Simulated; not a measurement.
System: Sc (space group P6/mmm).

How it was computed, with an electronic-structure code: plane-wave DFT, scalar-relativistic PAW made under PBE with cores redone for the functional, no dispersion; the given relaxed cell is scaled uniformly, energy at zero smearing counts from the unscaled cell, pressure at the given Fermi-Dirac smearing is positive in compression. All runs: no spin polarisation.

wave cutoff 420 eV; smearing width 0.1 eV; k mesh 8×8×11.

V(given) differs: revPBE 25.29 Å³/atom, RPBE 25.55 Å³/atom, LDA 22.36 Å³/atom.

What does the calculation give for the pressure against V/V(given), with one curve for each functional? The cases: revPBE; RPBE; LDA.

The fitted equilibrium volumes, smallest first, are LDA 22.29, revPBE 25.19, RPBE 25.45 Å³/atom. The fitted bulk moduli, smallest first, are RPBE 49.7, revPBE 50.5, LDA 59.9 GPa. For revPBE, the pressure falls from 7.82 GPa at V/V(given) 0.88 to −4.68 GPa at 1.12, and changes sign near 1.00. For RPBE, the pressure falls from 7.69 GPa at V/V(given) 0.88 to −4.60 GPa at 1.12, and changes sign near 1.00.

revPBE:
| V/V(given) | pressure (GPa) |
| --- | --- |
| 0.88 | 7.82 |
| 0.92 | 4.74 |
| 0.96 | 2.15 |
| 1.00 | −0.03 |
| 1.04 | −1.85 |
| 1.08 | −3.39 |
| 1.12 | −4.68 |

RPBE:
| V/V(given) | pressure (GPa) |
| --- | --- |
| 0.88 | 7.69 |
| 0.92 | 4.66 |
| 0.96 | 2.11 |
| 1.00 | −0.03 |
| 1.04 | −1.83 |
| 1.08 | −3.34 |
| 1.12 | −4.60 |

LDA:
| V/V(given) | pressure (GPa) |
| --- | --- |
| 0.88 | 9.24 |
| 0.92 | 5.63 |
| 0.96 | 2.57 |
| 1.00 | −0.01 |
| 1.04 | −2.19 |
| 1.08 | −4.04 |
| 1.12 | −5.59 |

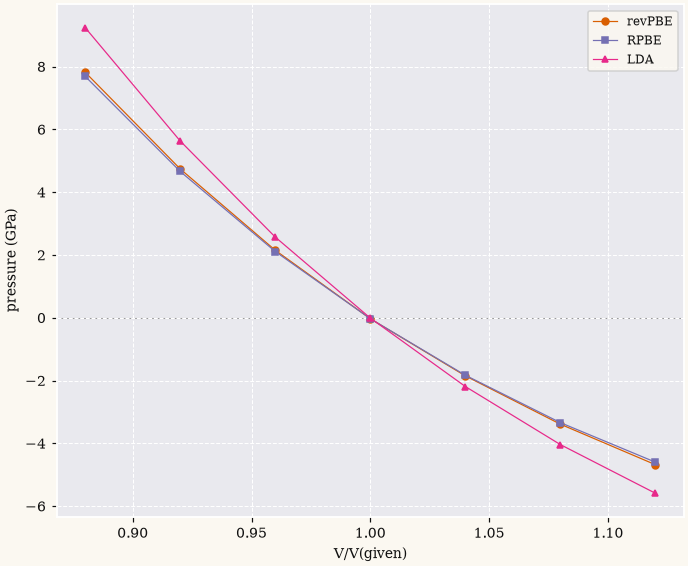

Cost: 21 timed runs behind this (inputs of 3 atoms) needed 1.6 to 4.6 s of wall time each (median 2.9 s), on 2 threads (processor not recorded). Among them: revPBE equation of state (7 runs), 2.4 to 4.6 s each; RPBE equation of state (7 runs), 2.8 to 4.6 s each. This isn't a like-for-like benchmark. The program was a development build.
